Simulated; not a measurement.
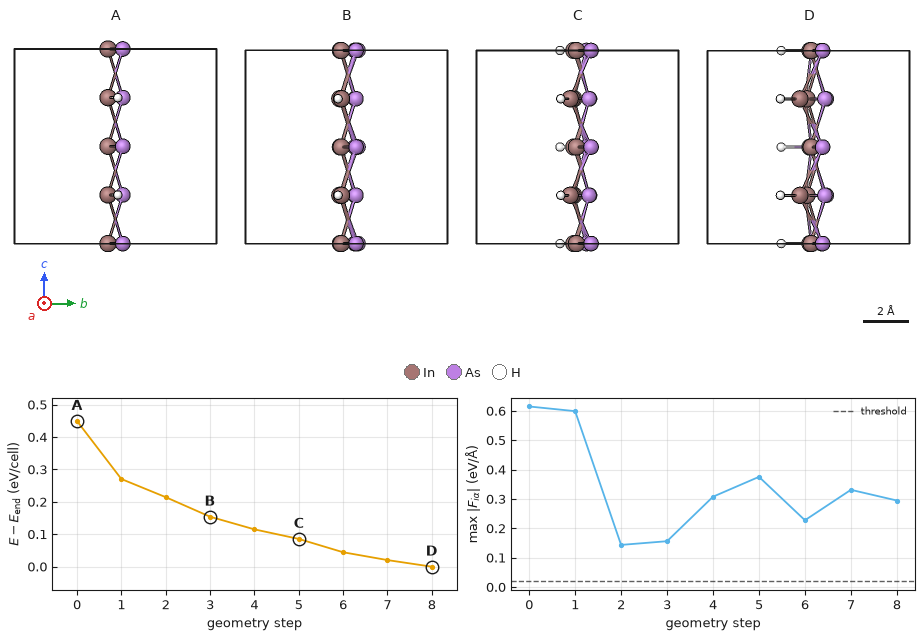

Frames of a relaxation of a wire of composition In5As5H2, marked on the history of the run. A ball-and-stick model of the 2 repeat of the cell, with the vacuum cut short, seen along the a axis.

Case: zigzag ribbon, 5 formula units a period, edges capped with H, edge spins opposed.

All numbers below come from DFT PBE, scalar-relativistic, plane waves, PAW.

The input:
```yaml
crystal:
  lattice:
    - [28.5, 0.0, 0.0]
    - [0.0, 10.0, 0.0]
    - [0.0, 0.0, 4.3597524117]
  atoms:
    - { symbol: In, position: [0.2533887746, 0.46690472, 0.5] }
    - { symbol: In, position: [0.3858679445, 0.46690472, 0.0] }
    - { symbol: In, position: [0.5183471144, 0.46690472, 0.5] }
    - { symbol: In, position: [0.6508262843, 0.46690472, 1.0] }
    - { symbol: In, position: [0.7833054542, 0.46690472, 0.5], spin: -1.0 }
    - { symbol: As, position: [0.2092290513, 0.53309528, 0.0], spin: 1.0 }
    - { symbol: As, position: [0.3417082212, 0.53309528, 0.5] }
    - { symbol: As, position: [0.4741873911, 0.53309528, 0.0] }
    - { symbol: As, position: [0.606666561, 0.53309528, 0.5] }
    - { symbol: As, position: [0.7391457309, 0.53309528, 1.0] }
    - { symbol: H, position: [0.842350729, 0.5111559008, 0.5] }
    - { symbol: H, position: [0.157649271, 0.494439076, 0.0] }
basis:
  ecutwfc: 420
kpoints:
  mp_grid: { grid: [1, 1, 13] }
hamiltonian:
  xc: pbe
scf:
  occupations: { method: gaussian, width: 0.05 }
output:
  forces: true
  stress: true
  eigenvalues: true
  populations: true
  write_density: true
  write_potential: true
  elf: true
  volumetric_format: npy
magnetization:
  spin_polarized: true
relax:
  adjacent_minimum: "off"
  f_tol: 0.02
  max_steps: 45
  cell: { fix: [a, b, alpha, beta, gamma], stress_tol: 0.03 }
```

Run as
```bash
dft run input.yaml --threads 4 --pin off --max-ram 11264MiB --backend cpu --events-out ev --progress --plain --runs-dir out
```

Describe the path.

Answer. The run was cut off at its time limit before it had confirmed the relaxation, so the last structure need not be the relaxed one. The energy falls by 0.450 eV per cell of the calculation in 8 geometry steps. The largest force component goes from 0.62 to 0.29 eV/Å. The atom that moves furthest relative to the layer's centre is H11 (1.41 Å). Largest moves by element: H 1.41 Å, As 0.47 Å, In 0.46 Å. Along the periodic axis the drawn cell goes c 8.720 → 8.647 Å (−0.8 %). Near-neighbour distances that change, for instance: In1–As6 2.603 → 2.644 Å, In5–H11 1.740 → 1.757 Å, In2–As8 2.603 → 2.593 Å, In1–As7 2.603 → 2.611 Å. Bond angles that change, for instance: In1–As6–H12 113.8° → 99.5°, As10–In5–H11 113.8° → 121.9°, In4–As10–In5 113.8° → 107.5°. The program noted that the starting moments weren't kept. The run took 26 min on 4 threads of Intel(R) Xeon(R) Processor @ 2.50GHz (Skylake/Cascade Lake) (shared host), peak memory 3.1 GiB. From step 0 to 3: H11 moves most (0.48 Å), energy −0.295 eV per cell of the calculation. From step 3 to 5: H11 moves most (0.38 Å), energy −68.6 meV per cell of the calculation. From step 5 to 8: H11 moves most (0.59 Å), energy −85.7 meV per cell of the calculation.

```tsv
step	E − E(0), meV/atom	largest force component, eV/Å
0	0.00	0.6152
1	-14.91	0.5993
2	-19.58	0.1437
3	-24.61	0.1563
4	-27.86	0.3079
5	-30.32	0.3756
6	-33.75	0.2277
7	-35.76	0.3314
8	-37.46	0.2949
```
